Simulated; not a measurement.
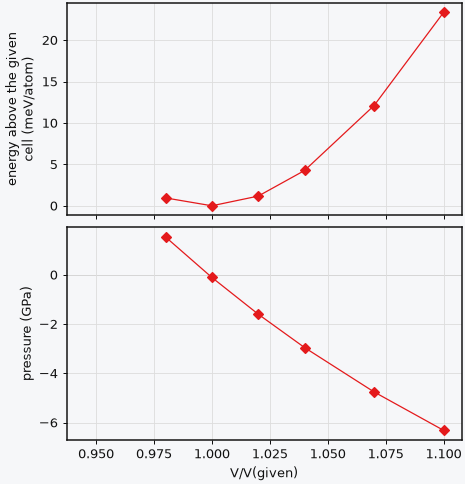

The picture above shows the energy above the given cell and pressure against V/V(given) for LaH₃, space group Fm-3m (No. 225) (cell built by us, not taken from a database).

The given structure:
```
La H
1.0
     0.00000    2.78572    2.78572
     2.78572    0.00000    2.78572
     2.78572    2.78572    0.00000
La H
1 3
Direct
  0.00000 0.00000 0.00000
  0.50000 0.50000 0.50000
  0.25000 0.25000 0.25000
  0.75000 0.75000 0.75000
```

Calculation: plane-wave density functional theory, PAW datasets, Gaussian smearing 0.05 eV: equation of state, the given cell scaled in volume with shape and atoms relaxed at each volume (as far as symmetry leaves them free); third-order Birch-Murnaghan fit. Level: PBE, no spin polarisation.

PAW set soft_2; wave cutoff 420 eV; k mesh 10×10×10; symmetry use detected.

V(given) is 10.81 Å³/atom.

The points at V/V(given) 0.945 and 0.960 are left out of the plot. What values does the calculation give there?

```
V/V(given)  energy above the given cell (meV/atom)  pressure (GPa)
     0.945                                    8.34             4.8
     0.960                                    4.23             3.3
```

Cost: 8 of the runs behind this (PBE single point; inputs of 4 atoms) needed 0.7 to 10 s of wall time each (median 0.83 s), on 2 threads of Arm Neoverse V2. Launch command: `dft run input.yaml --threads 2 --pin off --max-ram 2662MiB --backend cpu --events-out ev --progress --plain --runs-dir out`. The hosts were shared, and the program was a development build.
